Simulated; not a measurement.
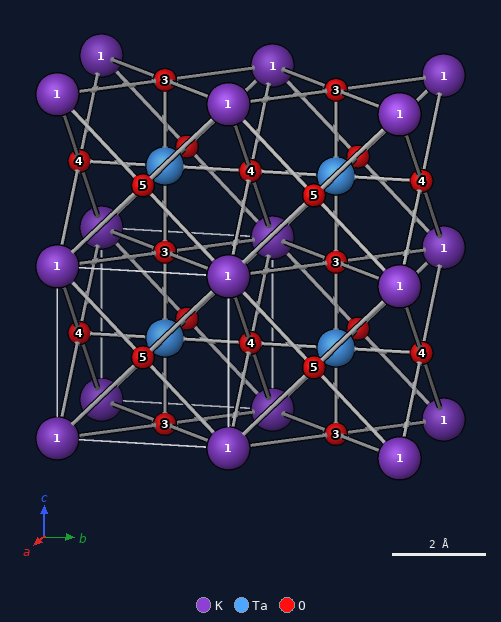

The structure as given in the input (ball-and-stick view of the cell of the calculation, repeated 1 × 2 × 2, seen slightly off an axis; atoms are numbered from 1 in the order of the input). An atom can appear more than once, as a periodic image.

KTaO3: band-structure calculation (part 1 of 2)

KTaO3 (Pm-3m, 5 atoms in the cell), computed with DFT, HSE06, plane waves, PAW, no spin polarisation (unnamed code).

The structure was built on a prototype by a generator; it need not be a known phase. The geometry comes from this level: r2SCAN (a point of a series of strains). It belongs to a series of runs on one base structure; here: hydrostatic strain -4.0%. Figures and captions count atoms from 1; the log counts them from 0 in places.

**What the program printed**
```
Warning: output.stress: scf.convergence.dr2_threshold = 1e-7 eV (the SCF's general default) is looser than the 5e-10 eV advised for a printed stress (1e-10 eV for each atom of the cell: 5). What an SCF threshold leaves in a stress goes as its square root, and in the free energy as the threshold itself, and one threshold admits the most on a small cell: of the crystals measured, under no hybrid functional and no lock of the moments, on runs that ended without the residual-converged pass, on stresses that held no estimate of that error, the worst erred by over 100 MPa in a component at 1e-7 eV an atom and by under 5 at 1e-10. Set scf.convergence.dr2_threshold to 5e-10 eV or tighter. The threshold is an SCF's pass mark: one that does not reach it within its budget of iterations ends unconverged, or closes short of it on a stop that the run arms, and scf.convergence.dr2_threshold's page says what that costs each kind of run
Warning: output.stress: scf.exx.energy_threshold = 1e-6 eV is looser than the 5e-8 eV advised for a stress under a hybrid functional (1e-8 eV for each atom of the cell: 5). Every SCF of the exchange loop can meet its threshold on dr2 while the loop round them stops early: no threshold on dr2 bounds what that leaves in the stress. Set scf.exx.energy_threshold to 5e-8 eV or tighter. The threshold is the loop's pass mark: a loop that does not reach it within its budget of cycles ends unconverged, and scf.exx.energy_threshold's page has the law
scf.n_extra_bands = 5 over 20 filled bands (N_el = 40.0): the run solves 25 bands
Engine: dft, x86_64-unknown-linux-gnu
Pseudopotentials: kind: paw
Pseudopotential: K, paw, valence charge 9, recommended cutoff 420 eV (normal), K.paw
Pseudopotential: Ta, paw, valence charge 13, recommended cutoff 420 eV (normal), Ta.paw
Pseudopotential: O, paw, valence charge 6, recommended cutoff 420 eV (normal), O.paw
Functional definition: HSE06
  parameter a = 0.25
  parameter omega = 0.11/bohr
  exchange = pbe_x - a*pbe_x_sr(omega) + a*exact_x_sr(omega)
  correlation = pbe_c
davidson cushion auto → on  (no smearing: the cushion is to keep the highest requested band from converging to the state above it; pin scf.eigensolver.cushion to override)
Crystal: 5 atoms, lattice volume = 56.205 Å³
Basis set: ecut = 420 eV, 1045 PW (Γ), exchange–correlation on 54×54×54 points (8 copies of the dense FFT grid, shifted against one another)
Bands: 25, of which v1, the nominal top of the filled ones, is band 20 counted from 1 (19 counted from 0)
Symmetry: 48 space group operations
Space group: Pm-3m (ITA 221), of the structure as read, at distance tolerance 3.8e-5 Å
k-points: 10 of 64
Non-local potential: K, projectors of the file, l = 0: 3, l = 1: 2, l = 2: 2
Non-local potential: Ta, projectors of the file, l = 0: 3, l = 1: 2, l = 2: 2, l = 3: 1
Non-local potential: O, projectors of the file, l = 0: 2, l = 1: 2, l = 2: 1
PAW form: soft (Blöchl's): semilocal exchange-correlation on the pseudo side does not see the compensation charge
PAW frozen core: K, regenerated for the run's functional, and the local potential with it (the file was generated under x = pbe(κ = 0.804, μ = 0.2195149727645171), c = pbe(β = 0.06672455060314922))
PAW frozen core: Ta, regenerated for the run's functional, and the local potential with it (the file was generated under x = pbe(κ = 0.804, μ = 0.2195149727645171), c = pbe(β = 0.06672455060314922))
PAW frozen core: O, regenerated for the run's functional, and the local potential with it (the file was generated under x = pbe(κ = 0.804, μ = 0.2195149727645171), c = pbe(β = 0.06672455060314922))
PAW one-centre angular grid: K, 110 points (default); XC on 64 Gauss nodes
PAW one-centre angular grid: Ta, 590 points (default); XC on 64 Gauss nodes
PAW one-centre angular grid: O, 110 points (default); XC on 96 Gauss nodes
Initial density: superposition of atomic densities (neutral atoms: chi_scale 0, normalization atom), corrected by the library's trained network
Initial wavefunctions: pseudopotential atomic-orbital guess
Functional: x = pbe(κ = 0.804, μ = 0.2195149727645171), c = pbe(β = 0.06672455060314922), warm-up for x = pbe(κ = 0.804, μ = 0.2195149727645171) + 0.25 (exact − pbe) at short range (hse, ω = 0.20786987370883472 Å⁻¹), c = pbe(β = 0.06672455060314922); HSE06 as pw.x's `hse` composes it (authors' and Libxc's form: `xc: wpbeh`)
SCF iter   1: F=—  HF=-13177.214421 eV  |F-HF|=—  |Δ(HF+E_count)|=         —  Δρ=4.20e-3  dr2=1.06e-2  ethr=1.77e-3  ⟨swp⟩=9.7  Hψ=1169  notcnv=0
preconditioner: auto → none  [insulator: Δε(μ)=2.585 eV  Ē_g=15.564 eV  n_scr=18 (ndim 8)  ℏωp=28.0 eV  f_vac=0.005]
SCF iter   2: F=—  HF=-13177.213548 eV  |F-HF|=—  |Δ(HF+E_count)|=   8.73e-4  Δρ=3.34e-3  dr2=4.94e-3  ethr=2.66e-5  ⟨swp⟩=4.9  Hψ=814  notcnv=0  defer=2
iter 3 solved again at ethr=1.65e-7 eV; its pass at ethr=1.23e-5 eV (dr2=6.60e-5 eV) is discarded
SCF iter   3: F=-13177.212435 eV  HF=-13177.212361 eV  |F-HF|=7.36e-5  |Δ(HF+E_count)|=   1.19e-3  Δρ=5.87e-4  dr2=6.93e-5  ethr=1.65e-7  ⟨swp⟩=5.3  Hψ=1332  notcnv=0  defer=4
SCF 1 stopped early in 3 iterations: F = -13177.212435 eV  dr2 = 6.93e-5
  greatest PAW one-centre occupation: 0.998 electrons in one spin orbital (limit 2), on the Ta atom at site 1 (counted from 0), in its partial waves of l = 0
Initial density: handed on by an earlier stage of this run
Initial wavefunctions: those handed on with the density
Functional: x = pbe(κ = 0.804, μ = 0.2195149727645171) + 0.25 (exact − pbe) at short range (hse, ω = 0.20786987370883472 Å⁻¹), c = pbe(β = 0.06672455060314922); HSE06 as pw.x's `hse` composes it (authors' and Libxc's form: `xc: wpbeh`)
Exchange kernel: α = 0.2500, screened, ω = 0.2079 Å⁻¹, Wigner–Seitz truncation, v(0) = 1030.3505 eV·Å³, q-mesh 4×4×4, nearest image of the exchange supercell L = 15.32 Å, pair-density grid 20×20×20, without the augmentation charges, whose exchange is taken in its separable form by FFT convolution over the k-point mesh (sized by the pseudopotential files, 25×25×25 at the most), smooth part of the exact exchange by density-matrix convolution in up to 1.66 GiB of GPU memory as planned if the GPU has room (build and FFT work areas not counted)
Frozen-core exchange: fock
SCF iter   1: F=—  HF=-13178.464191 eV  |F-HF|=—  |Δ(HF+E_count)|=         —  Δρ=1.20e-2  dr2=1.18e-1  ethr=1.73e-6  ⟨swp⟩=7.6  Hψ=1314  notcnv=0
preconditioner: auto → none  [insulator: Δε(μ)=4.177 eV  Ē_g=16.691 eV  n_scr=18 (ndim 8)  ℏωp=27.1 eV  f_vac=0.005]
SCF iter   2: F=—  HF=-13178.428852 eV  |F-HF|=—  |Δ(HF+E_count)|=   3.53e-2  Δρ=8.13e-3  dr2=1.85e-2  ethr=1.73e-6  ⟨swp⟩=5.8  Hψ=1105  notcnv=0
SCF iter   3: F=—  HF=-13178.437467 eV  |F-HF|=—  |Δ(HF+E_count)|=   8.61e-3  Δρ=3.09e-3  dr2=3.26e-3  ethr=1.73e-6  ⟨swp⟩=4.8  Hψ=891  notcnv=0
SCF iter   4: F=—  HF=-13178.436429 eV  |F-HF|=—  |Δ(HF+E_count)|=   1.04e-3  Δρ=1.23e-3  dr2=5.78e-4  ethr=1.73e-6  ⟨swp⟩=3.6  Hψ=725  notcnv=0
SCF iter   5: F=—  HF=-13178.437661 eV  |F-HF|=—  |Δ(HF+E_count)|=   1.23e-3  Δρ=9.87e-4  dr2=5.33e-4  ethr=8.95e-7  ⟨swp⟩=4.1  Hψ=706  notcnv=0
SCF iter   6: F=-13178.437505 eV  HF=-13178.437508 eV  |F-HF|=2.29e-6  |Δ(HF+E_count)|=   1.54e-4  Δρ=1.47e-4  dr2=5.24e-6  ethr=8.95e-7  ⟨swp⟩=3.8  Hψ=704  notcnv=0
SCF 2 stopped early in 6 iterations: F = -13178.437505 eV  dr2 = 5.24e-6
  greatest PAW one-centre occupation: 0.997 electrons in one spin orbital (limit 2), on the Ta atom at site 1 (counted from 0), in its partial waves of l = 1
hybrid outer 1: dexx = +1.613e-2 eV, tail = 3.16e-5 eV
Exchange kernel: α = 0.2500, screened, ω = 0.2079 Å⁻¹, Wigner–Seitz truncation, v(0) = 1030.3505 eV·Å³, q-mesh 4×4×4, nearest image of the exchange supercell L = 15.32 Å, pair-density grid 20×20×20, without the augmentation charges, whose exchange is taken in its separable form by FFT convolution over the k-point mesh (sized by the pseudopotential files, 25×25×25 at the most), smooth part of the exact exchange by density-matrix convolution in up to 1.66 GiB of GPU memory as planned if the GPU has room (build and FFT work areas not counted)
Frozen-core exchange: fock
SCF iter   1: F=—  HF=-13178.437376 eV  |F-HF|=—  |Δ(HF+E_count)|=         —  Δρ=6.32e-5  dr2=1.23e-6  ethr=3.95e-7  ⟨swp⟩=3.4  Hψ=602  notcnv=0
preconditioner: auto → none  [insulator: Δε(μ)=3.889 eV  Ē_g=16.532 eV  n_scr=18 (ndim 8)  ℏωp=27.1 eV  f_vac=0.007]
SCF iter   2: F=—  HF=-13178.437376 eV  |F-HF|=—  |Δ(HF+E_count)|=   6.87e-8  Δρ=2.77e-5  dr2=1.88e-7  ethr=2.53e-9  ⟨swp⟩=4.5  Hψ=791  notcnv=0  defer=1
SCF iter   3: F=—  HF=-13178.437376 eV  |F-HF|=—  |Δ(HF+E_count)|=   4.53e-7  Δρ=1.36e-5  dr2=7.40e-8  ethr=3.31e-10  ⟨swp⟩=4.8  Hψ=771  notcnv=0  defer=9
SCF iter   4: F=-13178.437376 eV  HF=-13178.437376 eV  |F-HF|=2.91e-11  |Δ(HF+E_count)|=   2.42e-8  Δρ=8.06e-7  dr2=2.43e-10  ethr=1.78e-10  ⟨swp⟩=3.2  Hψ=673  notcnv=0
SCF 3 converged in 4 iterations: F = -13178.437376 eV  dr2 = 2.43e-10
  Residual-converged pass: ⟨swp⟩=3.1  Hψ=608  notcnv=0  max |occ|·‖R‖ = 2.3e-6 eV (tolerance 2.4e-6 eV)  dr2=2.58e-10  dr2_onsite=1.29e-11  max |Δocc| = 0.0e0
```

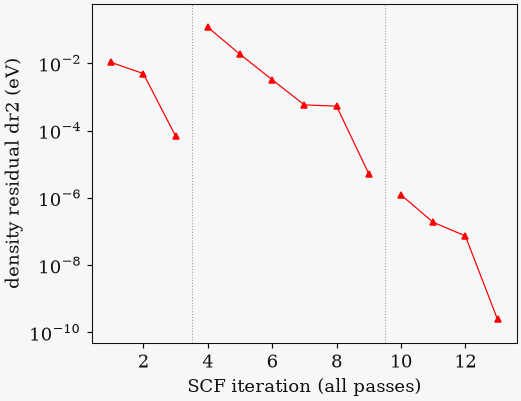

Convergence of the self-consistent field: density residual dr2 against the SCF iteration. The run starts with a semilocal functional; after that each stretch between dotted lines is one SCF of the hybrid functional between two exact rebuilds of the exchange operator by the outer loop. Early passes are stopped at a loose threshold. The passes take 3, 6 and 4 iterations.

```
hybrid outer 2: dexx = +5.284e-7 eV, tail = 7.51e-9 eV, Δε = 2.71e-3 eV (about 4.86e-5 eV left of the loop's levels)
the search or the solves at the SCF's close seem to have found levels that the self-consistency loop had missed (the run counts 1). By its estimate they hold under 1e-12 electrons; where the run keeps them, the occupations were computed again with them
NSCF: frozen V_eff on 4 k-points
hybrid SCF converged: 2 outer / 10 inner (+3 warm-up), last move |dexx| = 5.28e-7 eV, tail = 7.51e-9 eV
Stability not checked: this state was not tested for a lower state beside it, because the functional holds exact exchange (a hybrid, or Hartree-Fock), whose exchange loop this test does not read (fock_operator; see scf.lower_state_search)
Free energy (F): -13178.437376 eV
Frozen-core exchange: fock
Harris-Foulkes:  -13178.437376 eV  (|F-HF|=2.91e-11)
Internal energy: -13178.437376 eV  (E = F + TS)
E sigma→0 (E₀):  -13178.437376 eV
Fermi energy:    9.442000 eV
--- Per-component energies (eV) ---
  E_band       = -262.757849
  E_kinetic    = 1163.631502
  E_local      = -2066.006227  (includes V_loc(G=0)·N_el)
  E_nonlocal   = 171.949042
  E_hartree    = 729.899992
  E_xc         = -463.511515
  E_vxc        = -522.411162  (∫ρ·V_xc dr)
  E_exx        = -120.158775  (= α·E_x^exact, valence–valence)
  E_paw        = -9653.130483  (= ΣΔE_a)
  E_vpaw       = -229.410738  (= ΣTr[D̂ρ^β])
  E_aug_tail   = 0.007607  (compensation charges beyond the density's cutoff)
  E_ewald      = -2937.544425
  E_core_change = -3.574093  (= ΣΔE_core)
  E_smearing   = -0.000000  (= −TS)
  E_closure    = -0.000002  (closes the sum)
  Σ components = -13178.437376   (vs F -13178.437376, Δ=-1.82e-12)
--- Forces (eV/Å), atoms counted from 1 ---
  atom   1  K     -0.00000000     0.00000000     0.00000000
  atom   2  Ta     0.00000000    -0.00000000     0.00000000
  atom   3  O     -0.00000000    -0.00000000     0.00000000
  atom   4  O     -0.00000000    -0.00000000     0.00000000
  atom   5  O     -0.00000000     0.00000000     0.00000000
  max |Σ_I F_I| component: 1.76e-28 eV/Å
--- Stress (GPa, compression-positive) ---
       32.877497      -0.000000      -0.000000
       -0.000000      32.877497       0.000000
        0.000000      -0.000000      32.877497
  P = ⅓ Tr σ = 32.8775 GPa (328.775 kbar)
--- Band table (eV; the first three rows and the last of 10) ---
```

Run time: the HSE06 single point behind this (5 atoms in its input) needed 36 s (wall time) on one NVIDIA H100 GPU, with 2 threads of AMD EPYC 7R13 (Zen 3). The host was shared, and the unnamed code was a development build.
